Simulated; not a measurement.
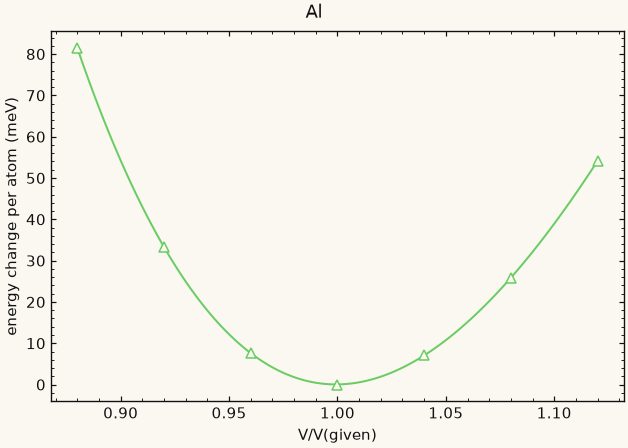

Plotted: energy change per atom against V/V(given) for Al, space group P6_3/mmc (No. 194).

Starting cell:
```xyz
4
Lattice="2.8231 0.0000 0.0000 -1.4115 2.4448 0.0000 0.0000 0.0000 9.2546" Properties=species:S:1:pos:R:3 pbc="T T T"
Al    2.8231    0.0000    0.0000
Al    2.8231    0.0000    4.6273
Al    0.0000    1.6299    2.3136
Al    1.4115    0.8149    6.9409
```

How it was computed, with an electronic-structure code: plane-wave DFT, scalar-relativistic PAW made under PBE with cores redone for the functional, no dispersion; the given relaxed cell is scaled uniformly, energy at zero smearing counts from the unscaled cell, pressure at the given Fermi-Dirac smearing is positive in compression. Level: r2SCAN, no spin polarisation.

- wave cutoff: 500 eV
- smearing width: 0.1 eV
- k mesh: 14×14×4

V(given) is 15.97 Å³/atom.

From this curve and the settings, what does the calculation give for the pressure at the same points?

The pressure falls from 15.37 GPa at V/V(given) 0.88 to −8.00 GPa at 1.12, and changes sign near 1.00.

```csv
V/V(given),pressure (GPa)
0.88,15.37
0.92,9.13
0.96,4.08
1.00,0.00
1.04,-3.28
1.08,-5.91
1.12,-8.00
```

Timing: 7 timed runs behind this (r2SCAN equation of state; inputs of 4 atoms) took 11 to 16 s of wall time each (median 13 s), on one thread of Intel Xeon Platinum 8259CL (Skylake/Cascade Lake). The hosts were shared with other jobs. The program was a development build.
